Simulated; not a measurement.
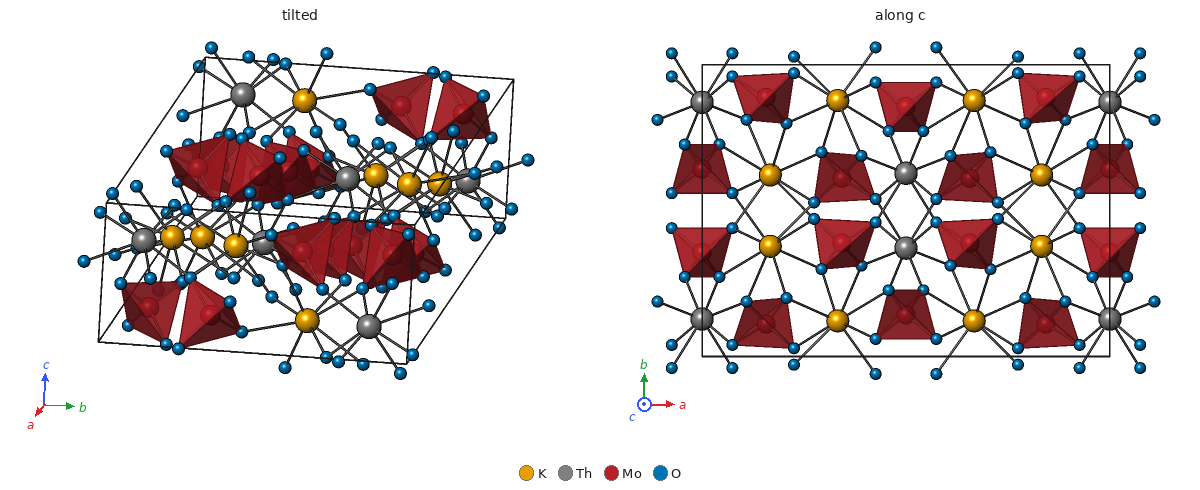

Shown here is a polyhedral view of the crystal, taken slightly off an axis and along the c axis. The outline marks the conventional unit cell. Some neighbours outside the box are added. Cell: a = 17.824 Å, b = 12.263 Å, c = 5.422 Å, α = 90.00°, β = 105.76°, γ = 90.00°.

The material is K2ThMo3O12. The space group is C2/c (No. 15); the lattice is base-centred monoclinic. In the cell are 8 K, 4 Th, 12 Mo, 48 O, which makes 4 formula units. The polyhedra are MoO4 tetrahedra; they share no atoms with one another. The K atoms are each bonded to eight O at about 2.7 to 3.0 Å. The neighbours of Th are eight O at about 2.4 to 2.6 Å. Mo is linked to four O in a distorted tetrahedral arrangement at about 1.7 to 1.9 Å. By contacts within bonding range, the coordination numbers are O 3. With all bonds counted the structure is a three-dimensional framework. Leaving out the bonds to K, what remains is ThMo3O12 chains along [001].

The cell started as a measured structure from the Crystallography Open Database. The cell was then strained or its atoms displaced on purpose. An electronic-structure calculation with the program was run on it.

The run behind this (36 atoms in its input) took 71 s on one thread (processor not recorded). Launch command: `dft run input.yaml --threads 1 --pin off --max-ram 3072MiB --backend cpu --events-out ev --progress --plain --runs-dir out`. The program was a development build.
